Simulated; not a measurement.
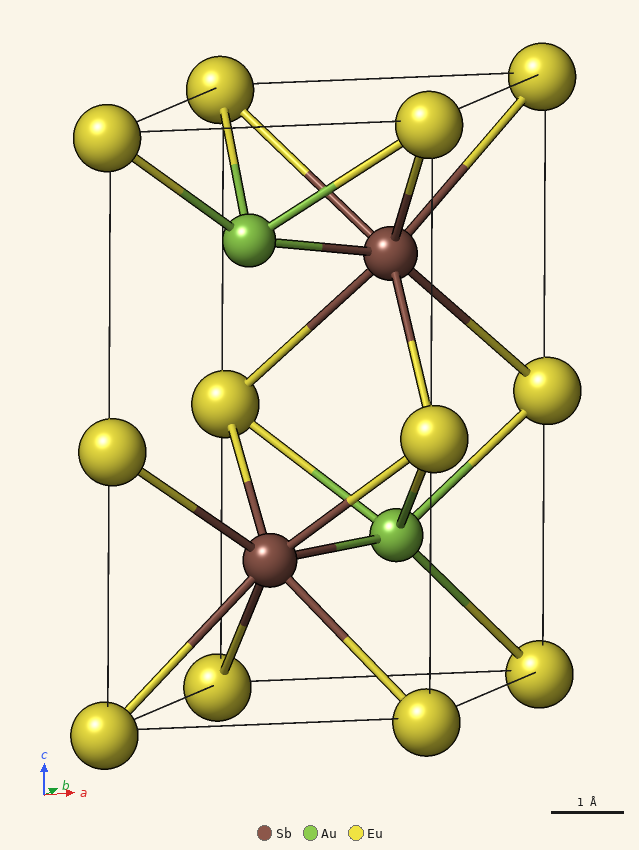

The figure gives a ball-and-stick picture of the atoms, viewed slightly off an axis. The lines enclose the simulation cell; boundary atoms appear with their images.

```xyz
6
Lattice="2.3156 3.8878 0.0545 -2.2676 3.8601 0.0284 0.0474 0.0870 8.4023" Properties=species:S:1:pos:R:3 pbc="T T T"
Sb    0.1802    2.7764    2.1356
Sb    0.1829    4.9700    6.2295
Au    0.0743    2.5315    6.6469
Au   -0.1012    5.2678    2.2048
Eu    2.1913    4.0529    8.3583
Eu   -2.1864    3.9127    3.9485
```

The numbers come from DFT, PAW plane waves, PBE, using wavefunction cutoff 420 eV, Brillouin-zone sampling on a 5×5×2 mesh, Fermi-Dirac smearing of 0.014 eV, collinear spins.

**What magnetic order and moments does the run give?**

In the lowest state found: ferromagnetic (within this cell). Site moments: 2 Eu +6.7 to +6.8 μB. The net spin moment of the whole cell is 14.1 μB, including what lies between the atoms and on sites without an arrow.

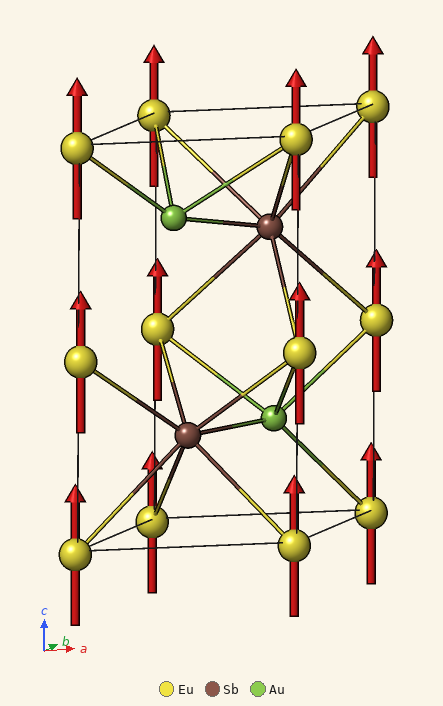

Arrows are the site magnetic moments above 0.25 μB; longer means larger, and red and blue are up and down (without spin-orbit coupling the axis itself is arbitrary).

Provenance: a known structure type with the cell strained and the atoms shaken on purpose; not relaxed. A calculation with the program used it as input.

At this level of theory the cell isn't at rest (compressed, at 12 GPa and force components up to 3.1 eV/Å), so its distances can differ from those at equilibrium, the more so the softer the solid, and its magnetic state may change on relaxation.

Run time: the run behind this (6 atoms in its input) took 3.2 min of wall time on one thread (processor not recorded). The program was a development build.
